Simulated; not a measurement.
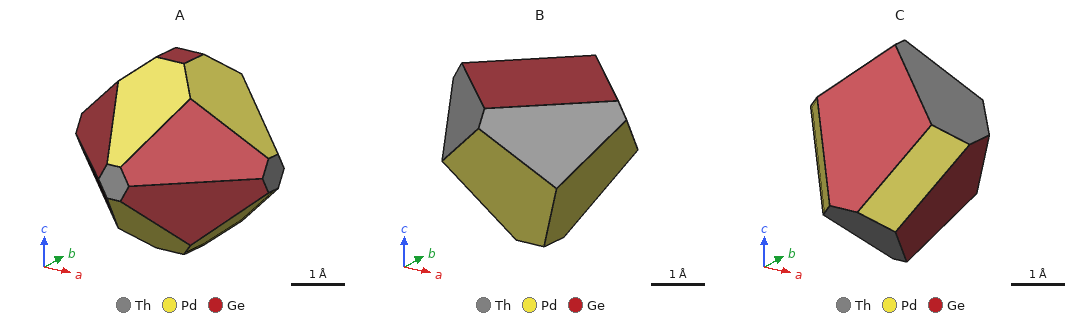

Computed Voronoi cells of the 3 sites of this structure, drawn to one scale and in one orientation; each face has the colour of the neighbour behind it.

ThGe2Pd2, space group I4/mmm (No. 139), a = 4.352 Å, b = 4.352 Å, c = 10.197 Å, α = 90.00°, β = 90.00°, γ = 90.00°

| site | Wyckoff | x | y | z |
| --- | --- | --- | --- | --- |
| Th | 2a | 0.0000 | 0.0000 | 0.0000 |
| Pd | 4d | 0.0000 | 0.5000 | 0.2500 |
| Ge | 4e | 0.0000 | 0.0000 | 0.3784 |

Source: coordinates from a relaxation at fixed volume with DFT PBE, scalar-relativistic, plane waves, PAW.

Which cell belongs to which site?

A is Th (16 faces above 1 % of the solid angle, 25.2 Å³, facing Ge 51 %, Pd 46 %); B is Ge (9 faces above 1 % of the solid angle, 17.6 Å³, facing Pd 57 %, Th 26 %, Ge 17 %); C is Pd (12 faces above 1 % of the solid angle, 18.1 Å³, facing Ge 57 %, Th 23 %, Pd 20 %).

Run time: the PBE fixed-volume relaxation behind this (5 atoms in its input) took 7.3 s of wall time on 8 threads of Intel Xeon Platinum 8259CL (Skylake/Cascade Lake), with a peak memory of 0.78 GiB. The host was shared with other jobs. The program was a development build.
